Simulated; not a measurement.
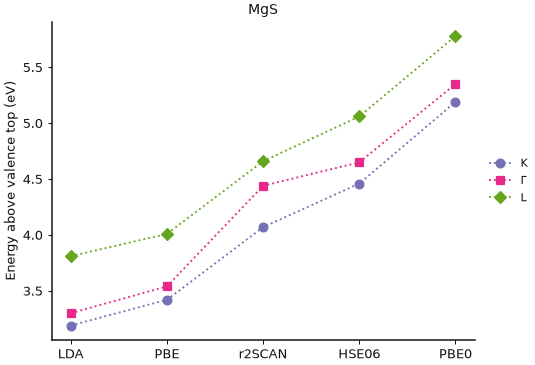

Lowest conduction level at each named k point, counted from the valence-band top at Γ, by several methods on one cell of NiAs-type MgS, space group P6_3/mmc (No. 194), 4 atoms in the cell, relaxed with r2SCAN; a = 3.645 Å, c = 6.147 Å (hexagonal axes). All runs are without spin-orbit coupling and carry no moments.

Does PBE0 shift these levels rigidly from PBE?

Answer. The shifts are +1.77 eV at K, +1.81 eV at Γ and +1.77 eV at L, and at points that aren't plotted +1.81 eV (A), +1.71 eV (M) and +1.77 eV (H): over the named points that both runs hold, a spread of 0.10 eV on a mean of 1.77 eV, so one shift describes them well.

How do the methods rank at K?

Answer. From low to high: LDA 3.19, PBE 3.42, r2SCAN 4.07, HSE06 4.46, PBE0 5.19 eV.

Do the methods agree on which of these conduction levels is lowest?

Answer. Yes: all put it at K.

```
method  program  K (eV)  Γ (eV)  L (eV)
   LDA  unnamed    3.19    3.30    3.81
   PBE  unnamed    3.42    3.54    4.01
r2SCAN  unnamed    4.07    4.44    4.66
 HSE06  unnamed    4.46    4.65    5.06
  PBE0  unnamed    5.19    5.35    5.78
```

Settings. LDA: built-in PAW set, 12×12×4 k mesh, 420 eV cutoff, fixed occupations. PBE: built-in PAW set, 12×12×4 k mesh, 420 eV cutoff, Fermi-Dirac smearing of 0.02 eV. r2SCAN: built-in PAW set, 12×12×4 k mesh, 500 eV cutoff, fixed occupations. HSE06: built-in PAW set, 6×6×4 k mesh, 420 eV cutoff, fixed occupations. PBE0: built-in PAW set, 6×6×4 k mesh, 420 eV cutoff, fixed occupations.

These are five of the 7 methods that were run on this cell. The usual form of MgS is rocksalt. LDA, r2SCAN, HSE06 and PBE0: the PAW data sets were made with another functional. LDA, GGA and most meta-GGA functionals understate gaps. HSE06 and PBE0: the k mesh is thin for exact exchange.

Wall-clock times with 4 atoms in the input: LDA single point, 1.3 s; PBE band structure, 1.8 s; r2SCAN single point, 2.8 s; HSE06 single point, 33 s; PBE0 single point, 33 s. They ran on 2 threads of Intel Xeon 6975P-C (Granite Rapids). Launch command: `dft run input.yaml --threads 2 --pin off --max-ram 2211MiB --backend cpu --events-out ev --progress --plain --runs-dir out`. The times give a sense of scale, and aren't a controlled comparison. The hosts were shared, and the program was a development build.
